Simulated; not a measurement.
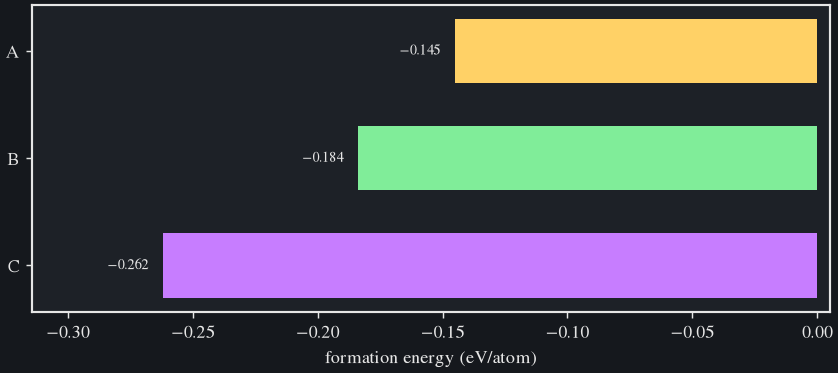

The figure shows the formation energy of each starting structure type for Ta₂N. The labels are replaced by letters. In alphabetical order the cases are: Th2Ag type; Ti2Pd type; cuprite type.

How it was computed, with an electronic-structure code: a formula put on the sites of a structure type, uncorrected energy per atom over the elements' standard states (H N O F Cl as gases), plane-wave PAW DFT, cell and atoms relaxed at 0 K and 0 GPa, spin start parallel or as listed, metals to 4 meV/atom. Level: PBE, no spin polarisation.

- wave cutoff: 420 eV

The names give the starting types; a cell can relax into another structure.

Which letter stands for which starting structure type?

Answer. A: Ti2Pd type (−0.145 eV/atom); B: cuprite type (−0.184 eV/atom); C: Th2Ag type (−0.262 eV/atom).

Limits of the calculation: no spin polarisation, a magnetic state may lie lower.

Timing: 3 timed runs behind this (PBE cell relaxation; inputs of 3 to 6 atoms) took 17 s to 2.5 min of wall time each, on one thread of Intel Xeon 6975P-C (Granite Rapids). The hosts were shared, so the times are rough. The program was a development build.
